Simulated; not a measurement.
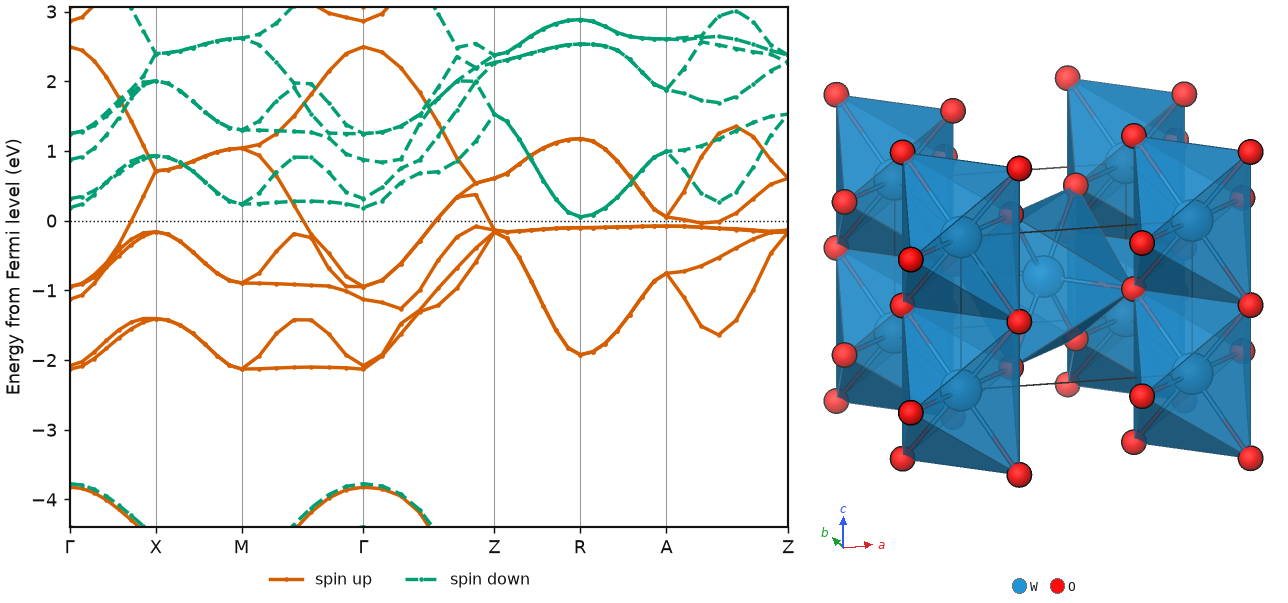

What does this figure show?

Band structure of WO₂, space group P4_2/mnm, 6 atoms in the cell, beside the structure. DFT with r2SCAN, PAW plane waves, spin-polarised, 4×4×6 k mesh. Energies are counted from the Fermi level. The path runs straight from each named point to the next.

A half-metal: spin-up bands cross the Fermi level, while the spin-down bands leave a gap of 3.83 eV along the path around it. The cell's moment is 4.0 μB, a whole number as a half-metal requires. At Γ the nearest levels lie 0.95 eV below and 0.18 eV above the Fermi level.

The structure was built from a prototype or by substitution, so it need not be a known phase. The atoms aren't at rest in this cell (largest force 0.5 eV/Å), so the relaxed material can differ. The cell is at 9 GPa in this functional. Spin-orbit coupling is left out, which matters for W.

Time and hardware: the run behind this (6 atoms in its input) needed 78 s (wall time) on one thread (processor not recorded). The program was a development build.
